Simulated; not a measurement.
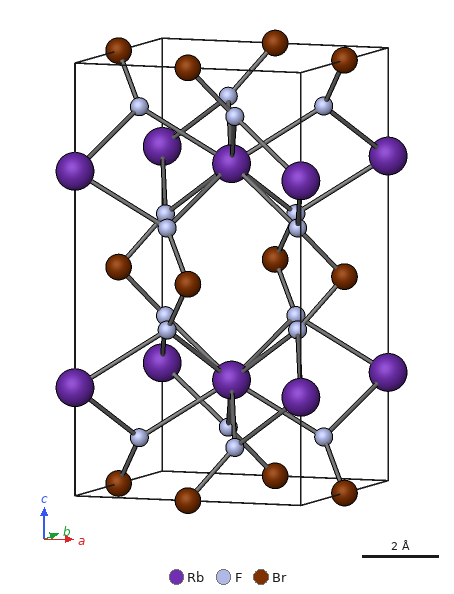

The figure gives a ball-and-stick picture of the atoms, viewed slightly off an axis. Atoms at the boundary of the conventional unit cell (the box) are drawn once for each face, edge or corner they touch. Cell: a = 6.40 Å, b = 6.40 Å, c = 11.50 Å, α = 90.00°, β = 90.00°, γ = 90.00°.

Its origin is a generated cell, made by putting these elements into a known structure type (the compound may or may not exist in this form). The geometry was optimised with the program, DFT, PAW plane waves, r2SCAN.

> In words:

The solid is RbBrF4. The symmetry is that of I4/mcm (No. 140), on a body-centred tetragonal lattice. The cell has 24 atoms, namely 4 Rb, 4 Br, 16 F. About every Rb there are eight F at about 2.9 Å. F bonds to two Rb and one Br (about 2.9 Å to Rb, 1.9 Å to Br). The Br atoms are each bonded to four F in a square planar arrangement at about 1.9 Å. With all bonds counted the structure is a three-dimensional framework. Leaving out the bonds to Rb, what remains is separate BrF4 groups.

All computed values are from DFT, PAW plane waves, r2SCAN. Settings: a 500 eV plane-wave basis, k-points about 0.23 Å⁻¹ apart, Fermi-Dirac smearing of 0.1 eV, no spin polarisation.

> Is the electronic structure metallic or gapped?

An insulator at this level, with a gap of 3.88 eV on the k-mesh.

> How charged are the atoms, by the Bader scheme?

Rb +0.93 e; Br +1.53 e; F -0.61 e.

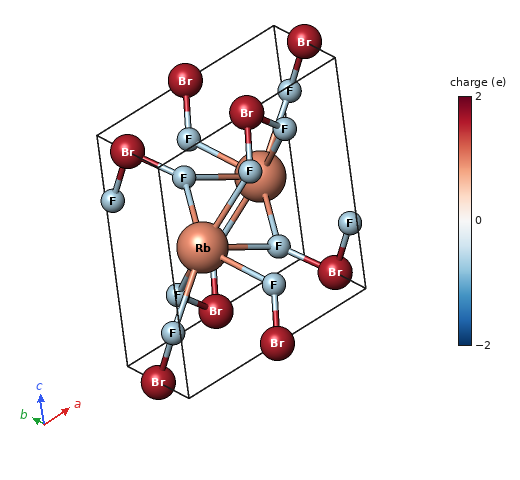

The atoms coloured by those charges. The run's cell of 12 atoms is drawn, so axes and origin can differ from the first picture.

> Is the geometry at rest?

Yes. All forces vanish to within 0.01 eV/Å. The pressure is 0.0 GPa, close to zero.

Time and hardware: the run behind this (12 atoms in its input) took 1.7 min on 2 threads of Intel Xeon Platinum 8488C (Sapphire Rapids). Launch command: `dft run input.yaml --threads 2 --pin off --max-ram 3584MiB --backend cpu --events-out ev --progress --plain --runs-dir out`. The host was shared, so the time is rough. The program was a development build.
